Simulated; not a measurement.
# Ge: one change and its effect

System: Ge (Fd-3m, 2 atoms in the cell).
Method of the first run: DFT, PBE, norm-conserving pseudopotentials, the program's default files, scalar-relativistic, no spin polarisation.

Its volume is 0.84 times that of the source entry. Text and figures count atoms from 1; the logs count them from 0 in places.

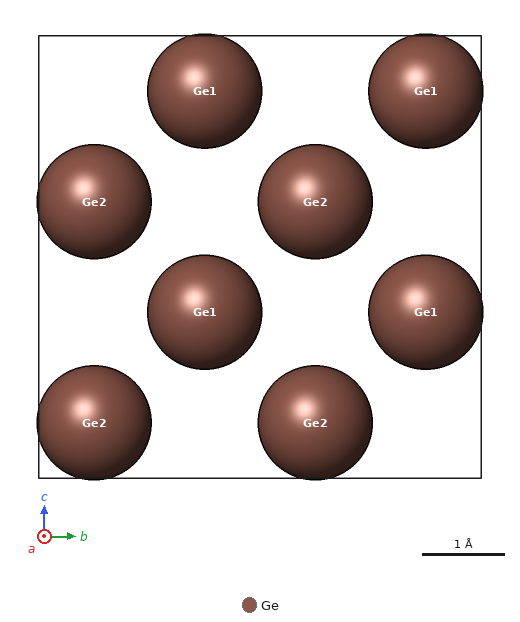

Fig. 1: The input geometry (spheres-only view of the cell 4 times as large as that of the calculation, set on its symmetry axes, along the a axis; atoms are numbered from 1 in the order of the input).

### The input, the first run
```yaml
crystal:
  lattice:
    - [0.0, 2.7184742184, 2.7184742184]
    - [2.7184742184, 0.0, 2.7184742184]
    - [2.7184742184, 2.7184742184, 0.0]
  atoms:
    - { symbol: Ge, position: [-0.125, -0.125, -0.125] }
    - { symbol: Ge, position: [0.125, 0.125, 0.125] }
kpoints:
  mp_grid: { grid: [11, 11, 11] }
scf:
  occupations: { method: fermi_dirac, width: 0.08 }
hamiltonian:
  xc: pbe
  pseudopotentials: { kind: nc }
output:
  forces: true
  stress: true
  eigenvalues: true
```

Command:
```bash
dft run input.yaml --threads 1 --pin off --max-ram 2048MiB --backend cpu --events-out ev --progress --plain --runs-dir out
```

Hardware: 1 thread of Intel Xeon (Granite Rapids), 32 GiB of memory available, shared host.

### Output, shortened to warnings, some set-up lines, iterations and results (the first run)
```
Basis set: ecut = 1061.244064 eV, 3143 PW (Γ), exchange–correlation on 90×90×90 points (8 copies of the dense FFT grid, shifted against one another)
Symmetry: 48 space group operations
k-points: 56 of 1331
Initial density: superposition of atomic densities (chi_scale 0.1, normalization cell)
[...]
SCF iter   1: F=—  HF=-4860.909360 eV  |F-HF|=—  |Δ(HF+E_count)|=         —  Δρ=4.00e-2  dr2=5.53e-1  ethr=3.10e-3  ⟨swp⟩=6.1  Hψ=5255  notcnv=0
SCF iter   2: F=—  HF=-4860.812906 eV  |F-HF|=—  |Δ(HF+E_count)|=   9.65e-2  Δρ=1.79e-2  dr2=1.03e-1  ethr=1.97e-3  ⟨swp⟩=1.6  Hψ=1525  notcnv=0
SCF iter   3: F=—  HF=-4860.801269 eV  |F-HF|=—  |Δ(HF+E_count)|=   1.16e-2  Δρ=2.47e-3  dr2=5.66e-4  ethr=3.67e-4  ⟨swp⟩=3.0  Hψ=2007  notcnv=0
SCF iter   4: F=—  HF=-4860.801400 eV  |F-HF|=—  |Δ(HF+E_count)|=   1.30e-4  Δρ=7.36e-4  dr2=1.04e-4  ethr=2.02e-6  ⟨swp⟩=2.0  Hψ=1792  notcnv=0
SCF iter   5: F=—  HF=-4860.801367 eV  |F-HF|=—  |Δ(HF+E_count)|=   3.31e-5  Δρ=9.87e-5  dr2=2.10e-6  ethr=3.70e-7  ⟨swp⟩=2.2  Hψ=1761  notcnv=0
SCF iter   6: F=—  HF=-4860.801475 eV  |F-HF|=—  |Δ(HF+E_count)|=   1.08e-4  Δρ=2.18e-5  dr2=8.26e-8  ethr=3.57e-10  ⟨swp⟩=7.6  Hψ=5560  notcnv=0
SCF iter   7: F=-4860.801475 eV  HF=-4860.801475 eV  |F-HF|=1.81e-10  |Δ(HF+E_count)|=   9.38e-9  Δρ=1.53e-6  dr2=5.86e-10  ethr=2.95e-10  ⟨swp⟩=2.3  Hψ=3837  notcnv=0
SCF 1 converged in 7 iterations: F = -4860.801475 eV  dr2 = 5.86e-10
SCF converged after 7 iterations
Free energy (F): -4860.801475 eV
Harris-Foulkes:  -4860.801475 eV  (|F-HF|=1.81e-10)
Internal energy: -4860.800842 eV  (E = F + TS)
E sigma→0 (E₀):  -4860.801158 eV
Entropy (-TS):   -0.000633 eV (-0.317 meV/atom)
Fermi energy:    11.533157 eV
--- Per-component energies (eV) ---
  E_band       = -228.634683
  E_kinetic    = 3650.097551
  E_local      = -4086.650570  (includes V_loc(G=0)·N_el)
  E_nonlocal   = -1879.356642
  E_hartree    = 1441.242929
  E_xc         = -1189.836763
  E_vxc        = -795.209413  (∫ρ·V_xc dr)
  E_ewald      = -2796.297347
  E_smearing   = -0.000633  (= −TS)
  E_closure    = 0.000000  (closes the sum)
  Σ components = -4860.801475   (vs F -4860.801475, Δ=0.00e0)
--- Forces (eV/Å), atoms counted from 1 ---
  atom   1  Ge    -0.00000000    -0.00000000     0.00000000
  atom   2  Ge     0.00000000     0.00000000     0.00000000
  max |Σ_I F_I| component: 1.39e-16 eV/Å
--- Stress (GPa, compression-positive) ---
       15.675376       0.000000       0.000000
       -0.000000      15.675376       0.000000
        0.000000       0.000000      15.675376
  P = ⅓ Tr σ = 15.6754 GPa (156.754 kbar)
```

The second run used a changed input.

### The two runs side by side

| quantity | the first run | the second run |
| --- | --- | --- |
| outcome | converged | converged |
| free energy per atom (eV) | −2430.4007 | −2343.6329 |
| energy per atom, smearing taken to zero (eV) | −2430.4006 | −2343.6324 |
| pressure (GPa) | 15.68 | −2.32 |
| largest force (eV/Å) | 0.000 | 0.000 |
| SCF iterations | 7 | 7 |
| irreducible k-points | 56 | 56 |
| plane waves at Γ | 3143 | 893 |
| wall time (shared host) | 2.9 s | 1 s |

What was changed in the input?

The change (lines with − go, lines with + come):
```diff
+basis:
+  ecutwfc: "450 eV"
```

The free energy of the second run is 86767.8 meV per atom higher, which measures how much it depends on this numerical setting. The pressure goes from 15.68 to −2.32 GPa. More plane waves can only lower the energy of a fixed Hamiltonian, so the higher cutoff gives the lower value. The lower cutoff gives the lower pressure, as an incomplete plane-wave basis does (Pulay stress). The number of SCF iterations is the same. The plane waves at Γ go from 3143 to 893.

### Output, shortened to warnings, some set-up lines, iterations and results (the second run)
```
Warning: basis.ecutwfc = 450 eV is below the records' recommended 1061.244064 eV, and the density's cutoff is lower with it unless basis.ecutrho_ratio is high enough to keep the records' density cutoff: compare with a run at a higher cutoff
Basis set: ecut = 450 eV, 893 PW (Γ), exchange–correlation on 54×54×54 points (8 copies of the dense FFT grid, shifted against one another)
Symmetry: 48 space group operations
k-points: 56 of 1331
Initial density: superposition of atomic densities (chi_scale 0.1, normalization cell)
[...]
SCF iter   1: F=—  HF=-4714.419604 eV  |F-HF|=—  |Δ(HF+E_count)|=         —  Δρ=6.83e-1  dr2=4.87e1  ethr=3.10e-3  ⟨swp⟩=4.6  Hψ=5321  notcnv=0
SCF iter   2: F=—  HF=-4690.236730 eV  |F-HF|=—  |Δ(HF+E_count)|=    2.42e1  Δρ=2.81e-1  dr2=5.92e0  ethr=3.10e-3  ⟨swp⟩=4.2  Hψ=3366  notcnv=0
SCF iter   3: F=—  HF=-4687.292068 eV  |F-HF|=—  |Δ(HF+E_count)|=    2.94e0  Δρ=4.77e-2  dr2=1.14e-1  ethr=3.10e-3  ⟨swp⟩=2.9  Hψ=2120  notcnv=0
SCF iter   4: F=—  HF=-4687.265899 eV  |F-HF|=—  |Δ(HF+E_count)|=   2.62e-2  Δρ=5.71e-3  dr2=1.98e-3  ethr=4.08e-4  ⟨swp⟩=3.0  Hψ=2017  notcnv=0
SCF iter   5: F=—  HF=-4687.266216 eV  |F-HF|=—  |Δ(HF+E_count)|=   3.17e-4  Δρ=2.26e-4  dr2=4.25e-6  ethr=7.08e-6  ⟨swp⟩=1.0  Hψ=1008  notcnv=0
SCF iter   6: F=—  HF=-4687.265862 eV  |F-HF|=—  |Δ(HF+E_count)|=   3.54e-4  Δρ=3.35e-5  dr2=3.07e-7  ethr=3.57e-10  ⟨swp⟩=8.6  Hψ=6196  notcnv=0
SCF iter   7: F=-4687.265862 eV  HF=-4687.265862 eV  |F-HF|=1.46e-9  |Δ(HF+E_count)|=   8.35e-8  Δρ=4.63e-6  dr2=3.35e-9  ethr=3.57e-10  ⟨swp⟩=5.0  Hψ=3728  notcnv=0
SCF 1 converged in 7 iterations: F = -4687.265862 eV  dr2 = 3.35e-9
SCF converged after 7 iterations
Free energy (F): -4687.265862 eV
Harris-Foulkes:  -4687.265862 eV  (|F-HF|=1.46e-9)
Internal energy: -4687.263839 eV  (E = F + TS)
E sigma→0 (E₀):  -4687.264850 eV
Entropy (-TS):   -0.002023 eV (-1.011 meV/atom)
Fermi energy:    11.528783 eV
--- Per-component energies (eV) ---
  E_band       = -247.889811
  E_kinetic    = 3140.415504
  E_local      = -3724.994362  (includes V_loc(G=0)·N_el)
  E_nonlocal   = -1431.150931
  E_hartree    = 1254.911545
  E_xc         = -1130.148247
  E_vxc        = -741.982673  (∫ρ·V_xc dr)
  E_ewald      = -2796.297347
  E_smearing   = -0.002023  (= −TS)
  E_closure    = 0.000000  (closes the sum)
  Σ components = -4687.265862   (vs F -4687.265862, Δ=0.00e0)
--- Forces (eV/Å), atoms counted from 1 ---
  atom   1  Ge     0.00000000     0.00000000     0.00000000
  atom   2  Ge     0.00000000     0.00000000     0.00000000
  max |Σ_I F_I| component: 2.96e-16 eV/Å
--- Stress (GPa, compression-positive) ---
       -2.315120      -0.000000       0.000000
       -0.000000      -2.315120       0.000000
       -0.000000       0.000000      -2.315120
  P = ⅓ Tr σ = -2.3151 GPa (-23.151 kbar)
```

For the first run: The cell is under a pressure of 15.7 GPa at this level, so it is not at its volume of zero pressure. For the second run: Warnings: the cutoff is below the recommended one.
